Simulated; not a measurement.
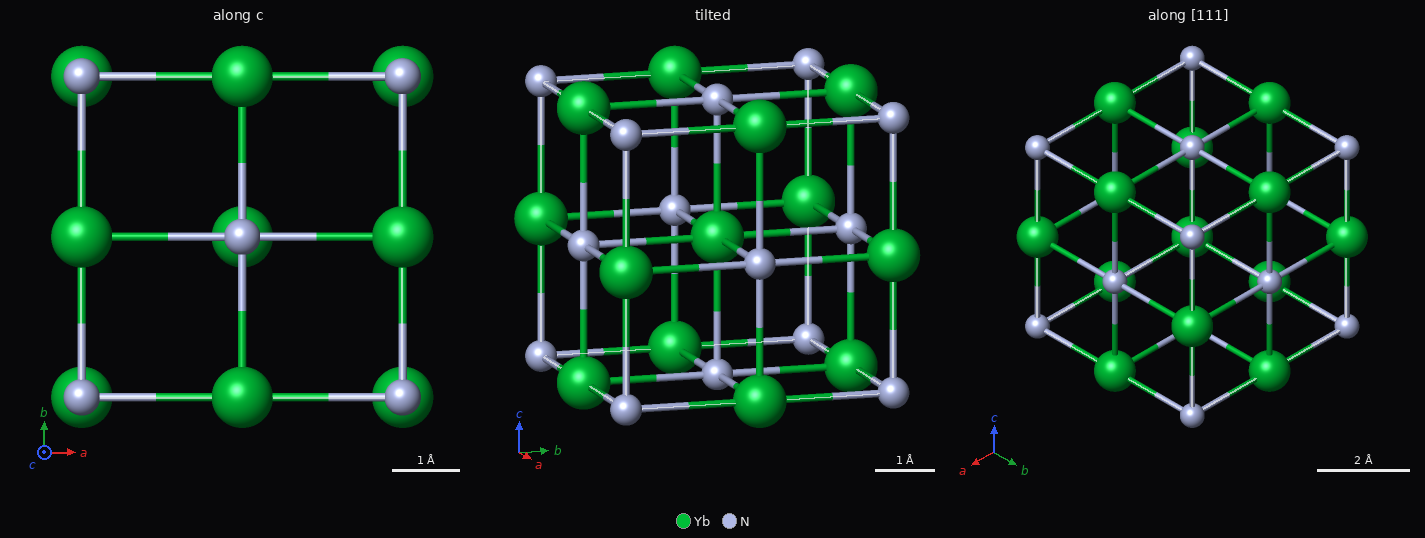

Ball-and-stick drawing of the structure, looking along the c axis, slightly off an axis and along [111]. Lines trace the edges of the conventional unit cell.

Bonds shown: N–Yb up to 3.02 Å (cut-off distances).

**Formula?**

YbN. The cell holds 4 Yb, 4 N, counting shared atoms by their share.

**What space-group symmetry does the structure have?**

Fm-3m (No. 225), with Yb on 4b and N on 4a.

**Give the prototype.**

Rock salt (NaCl type).

**To which atoms is each Yb bonded?**

Each Yb has six N in an octahedral arrangement at about 2.4 Å.

**Is the bonded network molecular, chain-like, layered or three-dimensional?**

The bonds build a three-dimensional framework.

The cell started as a structure type known for this compound. Earlier steps of the study may have refined or changed the cell and positions. A calculation with the program used it as input.

Time and hardware: the PBE single point behind this (2 atoms in its input) needed 4.9 s on 2 threads of Arm Neoverse V2, with a peak memory of 0.39 GiB. The host was shared, and the program was a development build.
